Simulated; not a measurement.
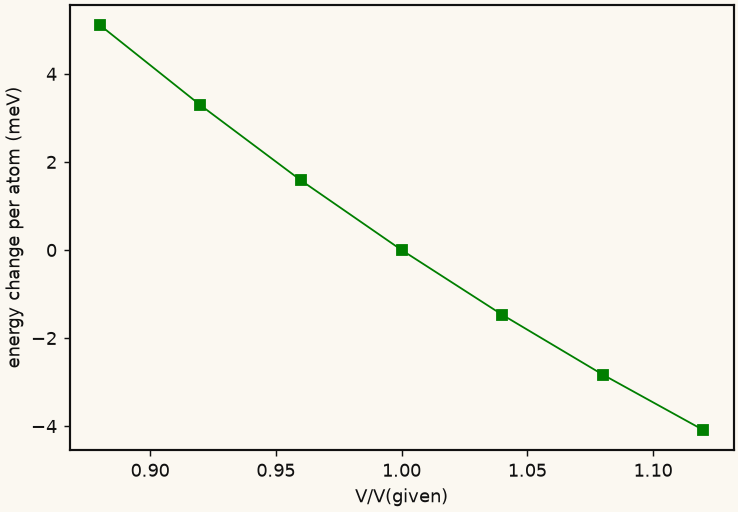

The picture above shows the energy change per atom against V/V(given) for Hg, space group P6/mmm (No. 191).

Starting cell:
```yaml
crystal:
  lattice:
    - [9.38321, 0.00000, 0.00000]
    - [-4.69160, 8.12609, 0.00000]
    - [0.00000, 0.00000, 5.64637]
  atoms:
    - { symbol: Hg, position: [0.00000, 0.00000, 0.00000] }
    - { symbol: Hg, position: [0.33333, 0.66667, 0.50000] }
    - { symbol: Hg, position: [0.66667, 0.33333, 0.50000] }
```

Calculation: plane-wave DFT, scalar-relativistic PAW made under PBE with cores redone for the functional, no dispersion; the given relaxed cell is scaled uniformly, energy at zero smearing counts from the unscaled cell, pressure at the given Fermi-Dirac smearing is positive in compression. Level: BLYP, no spin polarisation.

```json
{"setting": "wave cutoff", "value": "420 eV"}
{"setting": "smearing width", "value": "0.1 eV"}
{"setting": "k mesh", "value": "5×5×7"}
```

V(given) is 143.51 Å³/atom.

From this curve and the settings, what does the calculation give for the pressure at the same points?

The pressure falls from 0.05 GPa at V/V(given) 0.88 to 0.03 GPa at 1.12.

```tsv
V/V(given)	pressure (GPa)
0.88	0.05
0.92	0.05
0.96	0.05
1.00	0.04
1.04	0.04
1.08	0.04
1.12	0.03
```

Caveats: no dispersion: the cell expands far past the measured one; the volumes run don't bracket the minimum of the energy, so any equilibrium value is extrapolated.

Timing: 7 timed runs behind this (BLYP equation of state; inputs of 3 atoms) took 5.1 to 8.6 s of wall time each (median 5.4 s), on 2 threads of Arm Neoverse V1. The hosts were shared, and the program was a development build.
